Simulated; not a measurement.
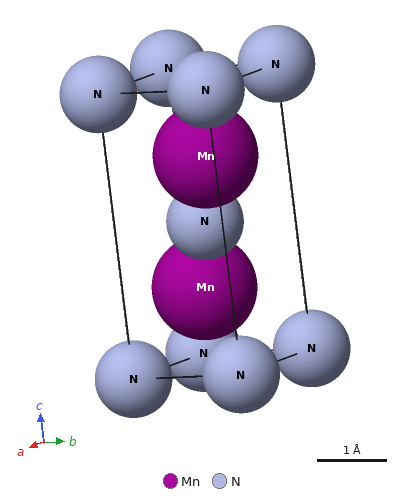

A spheres-only rendering, viewed slightly off an axis. The edges of the cell (the run's own, in a reduced setting) are marked.

```
CELL_PARAMETERS angstrom
1.86489 -1.86489 0.00000
1.86489 0.00000 -1.86489
3.72977 1.86489 1.86489
ATOMIC_POSITIONS crystal
Mn 0.75000 0.75000 0.75000
Mn 0.25000 0.25000 0.25000
N 0.00000 0.00000 0.00000
N 0.50000 0.50000 0.50000
```

Level of theory: DFT, PAW plane waves, PBEsol. Settings were plane-wave cutoff 420 eV, k-points about 0.35 Å⁻¹ apart, Fermi-Dirac smearing of 0.1 eV, collinear spins. The state is antiferromagnetic. The pressure of the cell is 106 GPa.

> What are the atomic charges by Bader's partition?

Mn +1.29 e; N -1.29 e.

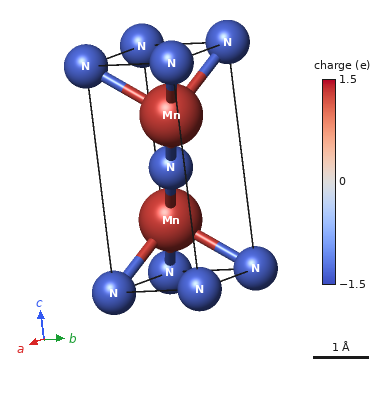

The atoms coloured by those charges.

Note that this is a generated cell, made by putting these elements into a known structure type (the compound may or may not exist in this form), and that it hasn't been relaxed. It was the input of a calculation with the program.

At this level of theory the cell isn't at rest (compressed, at 106 GPa), so its distances can differ from those at equilibrium, the more so the softer the solid, and its magnetic state may change on relaxation.

Run time: the run behind this (4 atoms in its input) took 30 s of wall time on one thread (processor not recorded). The program was a development build.
